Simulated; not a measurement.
# Density-of-states calculation, with input and output: AlNi3 (part 1 of 2)

The run: density-of-states calculation of AlNi3 (16 atoms in the cell). Method and program: DFT PBEsol, scalar-relativistic, plane waves, PAW, no spin polarisation.

The structure was made by swapping elements on the sites of another compound; it need not be a known phase. It belongs to a series of runs on one base structure; here: Al and Ni exchanged on 3 pairs of sites drawn at random in a supercell of the crystal, relaxed. Figures and captions count atoms from 1; the log counts them from 0 in places.

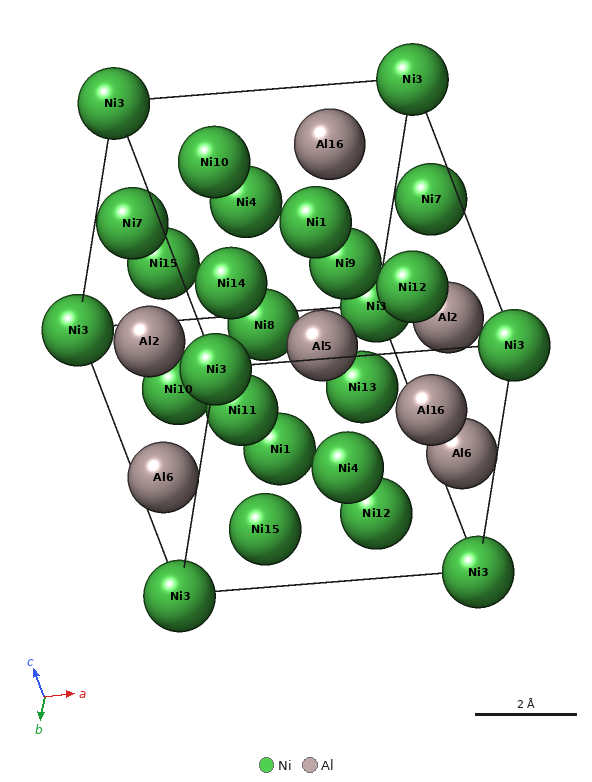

Figure 1. The structure as given in the input (spheres-only view of the cell of the calculation, seen at an oblique angle; atoms are numbered from 1 in the order of the input). An atom can appear more than once, as a periodic image.

**Summary**

| quantity | value |
| --- | --- |
| outcome | converged |
| space group (tolerance 0.01 Å) | Fmm2 (42) |
| electrons treated | 228 |
| free energy | −71763.5461 eV |
| Fermi energy | 16.260 eV |
| gap on the k-point mesh | none (metallic) |
| pressure | 0.01 GPa |
| largest force (length of the vector) | 0.056 eV/Å |
| hardware | 4 threads of Intel Xeon @ 2.50GHz (Skylake/Cascade Lake), 189 GiB of memory available, shared host |
| wall time | 1.7 min (CPU time 6.5 min) |
| peak memory | 1.5 GiB |

The program warns: the structure was made exactly symmetric. The run has no spin polarisation, so a magnetic state may lie lower.

**The input**
```yaml
crystal:
  lattice:
    - [-3.503994, 3.503237, 3.561192]
    - [3.50399, -3.50322, 3.561171]
    - [3.532641, 3.531867, -3.561176]
  atoms:
    - { symbol: Ni, position: [0.5016187523, 0.9924121472, 0.4946998805] }
    - { symbol: Al, position: [0.0203865654, 0.5108283466, 0.5318789318] }
    - { symbol: Ni, position: [0.9941919926, 0.9936449923, 0.9885015921] }
    - { symbol: Ni, position: [0.5037757701, 0.5010729954, 0.0055178621] }
    - { symbol: Al, position: [0.4710209168, 0.24672763, 0.2506783465] }
    - { symbol: Al, position: [0.0032783738, 0.7789853061, 0.2506755966] }
    - { symbol: Ni, position: [0.0054724999, 0.2445383508, 0.7506824106] }
    - { symbol: Ni, position: [0.5054777056, 0.7445412154, 0.7506838011] }
    - { symbol: Ni, position: [0.7498723712, 0.5001503131, 0.7506808586] }
    - { symbol: Ni, position: [0.2498678994, 0.0001466949, 0.7506857536] }
    - { symbol: Ni, position: [0.2339401533, 0.5047219219, 0.2506799861] }
    - { symbol: Ni, position: [0.7452921786, 0.0160728518, 0.2506809599] }
    - { symbol: Ni, position: [0.7489189642, 0.7462236863, 0.4958104178] }
    - { symbol: Ni, position: [0.2563679984, 0.2558119326, 0.5128461666] }
    - { symbol: Ni, position: [0.2576069209, 0.7484103555, 0.006682888] }
    - { symbol: Al, position: [0.7391799536, 0.2296505954, 0.9694972057] }
basis:
  ecutwfc: 420
kpoints:
  mp_grid: { grid: [6, 6, 6] }
hamiltonian:
  xc: pbesol
scf:
  occupations: { method: gaussian, width: 0.1 }
  n_extra_bands: 8
output:
  forces: true
  stress: true
  eigenvalues: true
  populations: true
  dos:
    method: { smearing: { sigma: 0.1, scheme: gaussian } }
    projected: true
    de: 0.02
  write_density: true
  write_potential: true
  elf: true
  volumetric_format: npy
```

Run as:
```bash
dft run input.yaml --threads 4 --pin off --max-ram 9216MiB --backend cpu --events-out ev --progress --plain --runs-dir out
```

**Log**
```
Warning: the atoms were moved onto the symmetric positions of the space group found under crystal.symmetry.tolerance 1.0e-5 (fractional; no operation is sought that the atoms, as they stand in a round, miss by more than twice it, and no atom is moved by as much as it), and the run uses the moved positions. Before a round's move an operation carried an atom to 3.04e-5 Å from where it should land, the largest such distance. Atom 8 (counting from 0) moved farthest, by 1.52e-5 Å; the longest move in fractions of the cell, of whichever atom, is 0.42 of the tolerance, in 1 round. To run the atoms as typed, lower crystal.symmetry.tolerance until the operations that they miss are no longer found, or set crystal.symmetry.detect: false (a key that needs symmetry detection or time reversal refuses this as the deck is read). The positions used, in the order of the run's atom list: position: [0.5016196707312499, 0.9924130656312501, 0.4946998805]; position: [0.020385003231250056, 0.51082678443125, 0.5318789318]; position: [0.99419072413125, 0.99364372383125, 0.9885015921]; position: [0.5037767463312499, 0.50107397163125, 0.0055178621]; position: [0.47102203158125, 0.24672885433124997, 0.25067697155]; position: [0.003280973081249991, 0.77898779583125, 0.25067697155]; position: [0.005473970731250006, 0.24453865108125, 0.75068310585]; position: [0.5054773106312499, 0.7445419909812501, 0.75068310585]; position: [0.74987214288125, 0.50015051158125, 0.7506833061]; position: [0.24986565038125003, 0.00014401908124993978, 0.7506833061]; position: [0.23394055863125005, 0.50472177953125, 0.25068047299999996]; position: [0.74529154933125, 0.016072770231249978, 0.25068047299999996]; position: [0.74891927578125, 0.74622399788125, 0.4958104178]; position: [0.25636754413125007, 0.25581147833125, 0.5128461666]; position: [0.25760615463125, 0.74840958923125, 0.006682888]; position: [0.7391797098812499, 0.22965035168125006, 0.9694972057]; The lattice was moved too: crystal.lattice misses the space group found at crystal.symmetry.tolerance 1.0e-5 in a digit that the deck types, which is why this is a warning: making the lattice exact moves one of its numbers by a whole unit of that number's last typed decimal, or more. The operation that it misses by the most changes a squared length by the fraction 9.67e-6. The run uses the lattice that is a stretch of the typed one, with no rotation, onto the one that keeps every operation to a double's rounding (on a very oblique basis the stretch itself rounds by more); the deck's lattice vector that moved farthest moved by 1.35e-5 Å. To run the lattice as typed, set crystal.symmetry.tolerance under 9.67e-6, the least fraction by which an operation that the lattice misses changes a squared length (the same key also sets how far an atom may lie from its image, so lowering it can lose operations that the atoms keep only within it), or set crystal.symmetry.detect: false, as for the atoms. crystal.lattice made exact, in Å and degrees: [[-3.503991718266843, 3.5032286951788474, 3.561181585232336], [3.503992281741478, -3.5032283048442987, 3.5611814147890426], [3.532638718260296, 3.531875304839363, -3.5611819730510974]]. Pasted over the deck's crystal.lattice, beside positions in fractional coordinates, it runs the same cell (given as lengths and angles, that cell in the form's own orientation, a rigid turn of the misfit's size from the one run here, for which a checkpoint.post_process_only pass over this run's state can be refused: where this run relaxes nothing, give such a pass this deck's own crystal.lattice, as typed; behind a relaxation, as crystal.lattice, the state's own cell, identity.cell in its checkpoint.json), and a matrix so pasted ends this notice, except on a very skew basis of the lattice, where the rounding of the pasted numbers themselves can read as a misfit: the cell is then moved again, and that move is told again. The lattice as run is in this notice's lattice.as_run_ang field (Run.prep()["deck_notices"] in Python, the deck_notice line of an events file, deck_notices of dft run --dry-run=json, or deck_notices in record.json in the deck's checkpoint.write directory).
scf.n_extra_bands = 8 over 114 filled bands (N_el = 228.0): the run solves 122 bands
Engine: dft, x86_64-unknown-linux-gnu
Pseudopotentials: kind: paw
Pseudopotential: Ni, paw, valence charge 18, recommended cutoff 420 eV (normal), Ni.paw
Pseudopotential: Al, paw, valence charge 3, recommended cutoff 420 eV (normal), Al.paw
Functional definition: PBEsol
  exchange = pbesol_x
  correlation = pbesol_c
Crystal: 16 atoms, lattice volume = 176.288 Å³
Basis set: ecut = 420 eV, 3463 PW (Γ), exchange–correlation on 90×90×90 points (8 copies of the dense FFT grid, shifted against one another)
Bands: 122, of which v1, the nominal top of the filled ones, is band 114 counted from 1 (113 counted from 0)
Symmetry: 2 space group operations
Space group: Cm (ITA 8), of the structure as read, at distance tolerance 5.6e-5 Å
k-points: 68 of 216 (time reversal used)
Non-local potential: Ni, projectors of the file, l = 0: 3, l = 1: 2, l = 2: 3, l = 3: 1
Non-local potential: Al, projectors of the file, l = 0: 2, l = 1: 2, l = 2: 1
PAW form: soft (Blöchl's): semilocal exchange-correlation on the pseudo side does not see the compensation charge
PAW frozen core: Ni, regenerated for the run's functional, and the local potential with it (the file was generated under x = pbe(κ = 0.804, μ = 0.2195149727645171), c = pbe(β = 0.06672455060314922))
PAW frozen core: Al, regenerated for the run's functional, and the local potential with it (the file was generated under x = pbe(κ = 0.804, μ = 0.2195149727645171), c = pbe(β = 0.06672455060314922))
PAW one-centre angular grid: Ni, 590 points (default); XC on 64 Gauss nodes
PAW one-centre angular grid: Al, 110 points (default); XC on 64 Gauss nodes
Initial density: superposition of atomic densities (neutral atoms: chi_scale 0, normalization atom), corrected by the library's trained network
Initial wavefunctions: pseudopotential atomic-orbital guess
Functional: x = pbesol(κ = 0.804, μ = 0.12345679012345678), c = pbesol(β = 0.046)
SCF iter   1: F=—  HF=-71763.637721 eV  |F-HF|=—  |Δ(HF+E_count)|=         —  Δρ=2.41e-2  dr2=5.82e-1  ethr=1.77e-3  ⟨swp⟩=5.0  Hψ=29708  notcnv=0
preconditioner: auto → Kerker (q_TF=auto, 2.848 Å⁻¹)  [metal: Δε(μ)=0.007 eV  Ē_g=3.667 eV  σ=0.100 eV  W_gap=0.04  n_scr=78 (ndim 8)  ℏωp=32.1 eV  f_vac=0.000  D(μ)=14.47/eV (n_scr^D=176)]
SCF iter   2: F=—  HF=-71763.551172 eV  |F-HF|=—  |Δ(HF+E_count)|=   8.65e-2  Δρ=3.21e-3  dr2=1.50e-2  ethr=2.55e-4  ⟨swp⟩=2.2  Hψ=14704  notcnv=0  defer=84
SCF iter   3: F=—  HF=-71763.547107 eV  |F-HF|=—  |Δ(HF+E_count)|=   4.06e-3  Δρ=1.88e-3  dr2=5.76e-3  ethr=6.60e-6  ⟨swp⟩=2.5  Hψ=14234  notcnv=0  defer=84
SCF iter   4: F=—  HF=-71763.545976 eV  |F-HF|=—  |Δ(HF+E_count)|=   1.13e-3  Δρ=4.57e-4  dr2=6.54e-4  ethr=2.52e-6  ⟨swp⟩=2.0  Hψ=10891  notcnv=0  defer=84
SCF iter   5: F=—  HF=-71763.545976 eV  |F-HF|=—  |Δ(HF+E_count)|=   2.71e-7  Δρ=3.27e-4  dr2=1.83e-4  ethr=2.87e-7  ⟨swp⟩=2.2  Hψ=12637  notcnv=0  defer=84
SCF iter   6: F=—  HF=-71763.545946 eV  |F-HF|=—  |Δ(HF+E_count)|=   2.99e-5  Δρ=8.08e-5  dr2=1.16e-5  ethr=8.02e-8  ⟨swp⟩=2.0  Hψ=12023  notcnv=0  defer=84
SCF iter   7: F=—  HF=-71763.546077 eV  |F-HF|=—  |Δ(HF+E_count)|=   1.31e-4  Δρ=3.15e-5  dr2=1.15e-6  ethr=5.07e-9  ⟨swp⟩=2.5  Hψ=15010  notcnv=0  defer=84
SCF iter   8: F=—  HF=-71763.546076 eV  |F-HF|=—  |Δ(HF+E_count)|=   3.43e-7  Δρ=1.27e-5  dr2=2.08e-7  ethr=5.04e-10  ⟨swp⟩=2.0  Hψ=14160  notcnv=0  defer=84
SCF iter   9: F=-71763.546076 eV  HF=-71763.546076 eV  |F-HF|=1.81e-8  |Δ(HF+E_count)|=   2.44e-8  Δρ=3.70e-6  dr2=2.16e-8  ethr=4.39e-11  ⟨swp⟩=11.3  Hψ=58980  notcnv=0
SCF 1 converged in 9 iterations: F = -71763.546076 eV  dr2 = 2.16e-8
  greatest PAW one-centre occupation: 1.001 electrons in one spin orbital (limit 2), on the Ni atom at site 9 (counted from 0), in its partial waves of l = 1
```

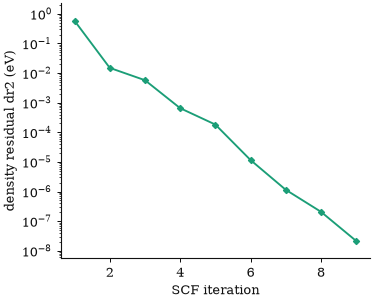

Figure 2. Convergence of the self-consistent field: density residual dr2 against the SCF iteration. The residual falls at every step.

```
SCF converged after 9 iterations
Free energy (F): -71763.546076 eV
Harris-Foulkes:  -71763.546076 eV  (|F-HF|=1.81e-8)
Internal energy: -71763.476104 eV  (E = F + TS)
E sigma→0 (E₀):  -71763.511090 eV
Entropy (-TS):   -0.069972 eV (-4.373 meV/atom)
Fermi energy:    16.260254 eV
--- Per-component energies (eV) ---
  E_band       = -3636.873446
  E_kinetic    = 3521.242470
  E_local      = -49497.420758  (includes V_loc(G=0)·N_el)
  E_nonlocal   = 7688.516008
  E_hartree    = 21208.022015
  E_xc         = -1183.243215
  E_vxc        = -1444.099595  (∫ρ·V_xc dr)
  E_paw        = -20971.723902  (= ΣΔE_a)
  E_vpaw       = -6321.138047  (= ΣTr[D̂ρ^β])
  E_aug_tail   = 0.005645  (compensation charges beyond the density's cutoff)
  E_ewald      = -32531.318389
  E_core_change = 2.444022  (= ΣΔE_core)
  E_smearing   = -0.069972  (= −TS)
  E_closure    = -0.000000  (closes the sum)
  Σ components = -71763.546076   (vs F -71763.546076, Δ=0.00e0)
--- Forces (eV/Å), atoms counted from 1 ---
  atom   1  Ni     0.05336994     0.01635483    -0.00000001
  atom   2  Al    -0.00609367     0.01783908    -0.00000000
  atom   3  Ni     0.01356742    -0.00613864    -0.00000000
  atom   4  Ni    -0.02112966    -0.03893561     0.00000000
  atom   5  Al     0.00214447    -0.00192036    -0.02013323
  atom   6  Al     0.00214448    -0.00192036     0.02013323
  atom   7  Ni     0.02182936    -0.02185088     0.00002004
  atom   8  Ni     0.02182936    -0.02185088    -0.00002004
  atom   9  Ni    -0.03138599     0.03124942     0.00019285
  atom  10  Ni    -0.03138599     0.03124942    -0.00019284
  atom  11  Ni    -0.01719894     0.01738742    -0.00414370
  atom  12  Ni    -0.01719894     0.01738742     0.00414370
  atom  13  Ni     0.03892725     0.02166159    -0.00000000
  atom  14  Ni     0.00592882    -0.01372165     0.00000000
  atom  15  Ni    -0.01681095    -0.05347853     0.00000000
  atom  16  Al    -0.01852632     0.00667521     0.00000000
  max |Σ_I F_I| component: 1.25e-5 eV/Å
--- Stress (GPa, compression-positive) ---
       -0.155247       0.137373       0.000000
        0.137373      -0.137954       0.000000
        0.000000       0.000000       0.311242
  P = ⅓ Tr σ = 0.0060 GPa (0.060 kbar)
--- Band table (eV; the first three rows and the last of 68) ---
  k-point 0: bands = ["-86.5150", "-86.5140", "-86.4595", "-86.4562", "-86.4336", "-86.4276", "-86.4015", "-86.3975", "-86.3925", "-86.3893", "-86.3647", "-86.3579", "-47.0969", "-47.0953", "-47.0937", "-47.0806", "-47.0741", "-47.0679", "-47.0627", "-47.0429", "-47.0423", "-47.0397", "-47.0338", "-47.0333", "-47.0147", "-47.0119", "-46.9933", "-46.9872", "-46.9810", "-46.9780", "-46.9775", "-46.9658", "-46.9565", "-46.9538", "-46.9387", "-46.9257", "-46.9212", "-46.9199", "-46.9197", "-46.9069", "-46.9057", "-46.9037", "-46.8853", "-46.8808", "-46.8761", "-46.8684", "-46.8656", "-46.8624", "5.9020", "10.3598", "10.3685", "10.4274", "10.6811", "11.2070", "11.3609", "11.3961", "11.5352", "11.6781", "11.9074", "12.0170", "12.0943", "12.2388", "12.2469", "12.2894", "12.7694", "12.8854", "12.9557", "13.2902", "13.4443", "13.4773", "13.6012", "13.6252", "13.6285", "13.7458", "13.7487", "13.7935", "13.8563", "13.9337", "13.9417", "13.9860", "14.0646", "14.0811", "14.1971", "14.2385", "14.2981", "14.3616", "14.4893", "14.5796", "14.7316", "14.7409", "14.7935", "14.8872", "14.8963", "14.9103", "14.9339", "14.9564", "14.9754", "15.0597", "15.2901", "15.3951", "15.4789", "15.5059", "15.6115", "15.6182", "15.6518", "15.7185", "15.7554", "15.8143", "16.0221", "16.1745", "16.2833", "16.3751", "16.4251", "16.5228", "16.5551", "16.7162", "16.8807", "16.9159", "16.9625", "16.9887", "17.0134", "17.0354"]
```
